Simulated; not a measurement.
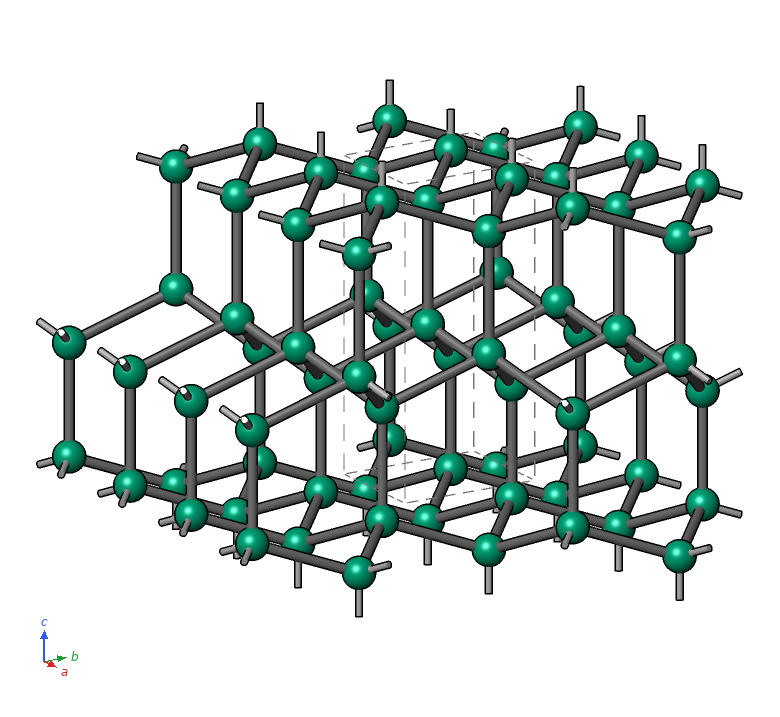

The picture shows a finite piece of the underlying net of a crystal structure, nodes on the atoms' positions. Nodes are coloured by topological kind. Short stubs are edges that leave the cut-out.

> What net is this?

A uninodal 4-connected, three-periodic net. It is the lon net, known from lonsdaleite, wurtzite and tridymite.

> Give point symbol and coordination sequence.

6^6, sequence 4, 12, 25, 44, 67, 96.

Where the net comes from. The compound is ZnCdSe₂ (space group P3m1, No. 156), taken as the input geometry of an electronic-structure calculation (not necessarily at equilibrium); the starting structure was generated, so it need not be a known form of this composition. Bonds are taken as Cd–Se below 3 Å and Se–Zn below 2.8 Å; no other contact counts. The graph is simplified in the usual way: terminal and isolated atoms are pruned, two-connected atoms become edges. Zn, Cd and Se are 4-connected nodes.

The HSE06 single point behind this (4 atoms in its input) needed 30 s of wall time on 4 threads (processor not recorded). The command was `dft run input.yaml --threads 4 --pin off --max-ram 3686MiB --backend cpu --events-out ev --progress --plain --runs-dir out`. The program was a development build.
